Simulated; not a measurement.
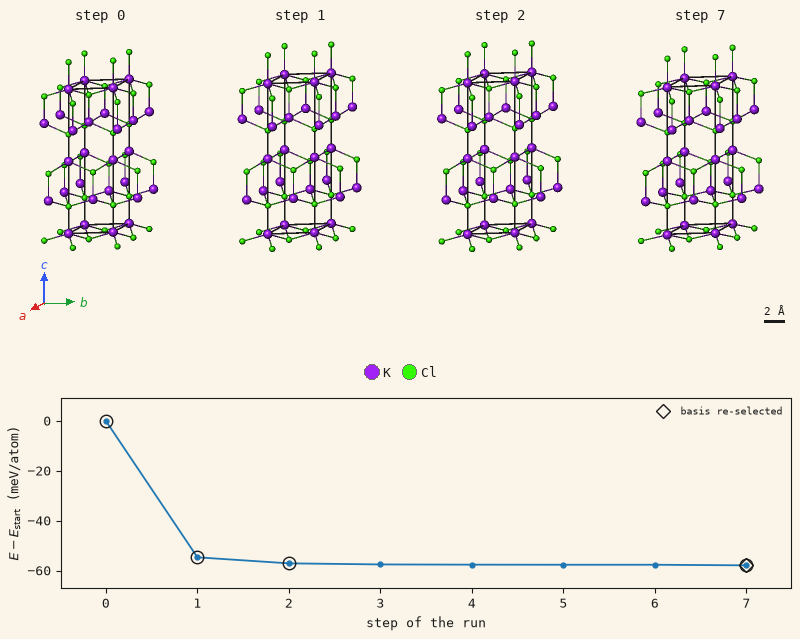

Frames of a relaxation of crystalline KCl (built on the 4H polytype type), marked on the history of the run. The picture is a ball-and-stick view of the cell of the calculation, seen slightly off an axis.

Method: DFT, PBEsol, plane waves, PAW. (plane-wave cutoff 420 eV; k-point mesh 6 × 6 × 2; occupations fermi dirac; smearing width 0.03 eV; no spin polarisation; cell and atoms relaxed; force threshold 0.01 eV/Å; at most 120 steps)

### Describe the path.

The largest moves relative to the cell, 0.064 Å, are those of K and Cl atoms. Largest moves by element: K 0.064 Å, Cl 0.063 Å. Cell: a = b 4.637 → 4.996 Å (+7.8 %), c 15.144 → 15.456 Å (+2.1 %). Volume +18.5 %. Some distances before and after: Cl–K 2.839 → 3.025 Å, Cl–K 2.839 → 3.000 Å. Bond angles that change, for instance: K–Cl–K 109.5° → 106.4°, Cl–K–Cl 109.5° → 106.5°, K–Cl–K 109.5° → 112.3°. The space group stays P6_3mc (No. 186). After 6 accepted moves (7 points after the start) the energy has fallen by 57.9 meV per atom. Largest force component: 0.029 eV/Å at the start, 0.0044 eV/Å at the end. The pressure goes from 3.20 to 0.01 GPa. At 1 point the geometry stayed and the basis and grid were re-selected for the new cell (energy shift of 0.2 meV per atom at most each time). Energy changes below include the shifts from bases selected anew. From step 0 to 1: volume +14.6 %, energy −54.7 meV per atom. From step 1 to 2: volume +2.9 %, energy −2.4 meV per atom. From step 2 to 7: Cl atoms move most (0.05 Å), volume +0.6 %, energy −0.8 meV per atom.

| step | E − E(0), meV/atom | largest force component, eV/Å | pressure, GPa | volume, Å³/atom | note |
| --- | --- | --- | --- | --- | --- |
| 0 | 0.00 | 0.0287 | 3.20 | 35.244 |  |
| 1 | -54.70 | 0.0088 | 0.51 | 40.373 |  |
| 2 | -57.13 | 0.0083 | 0.12 | 41.535 |  |
| 3 | -57.56 | 0.0018 | -0.01 | 41.934 |  |
| 4 | -57.65 | 0.0025 | 0.00 | 41.850 |  |
| 5 | -57.68 | 0.0038 | 0.00 | 41.796 |  |
| 6 | -57.68 | 0.0045 | 0.00 | 41.770 |  |
| 7 | -57.93 | 0.0044 | 0.01 | 41.770 | same geometry, new basis |

Time and hardware: the PBEsol relaxation behind this (8 atoms in its input) took 24 s of wall time on 4 threads of Arm Neoverse V1, with a peak memory of 0.68 GiB. Command: `dft run input.yaml --threads 4 --pin off --max-ram 4608MiB --backend cpu --events-out ev --progress --plain --runs-dir out`. The host was shared, so the time is rough. The program was a development build.
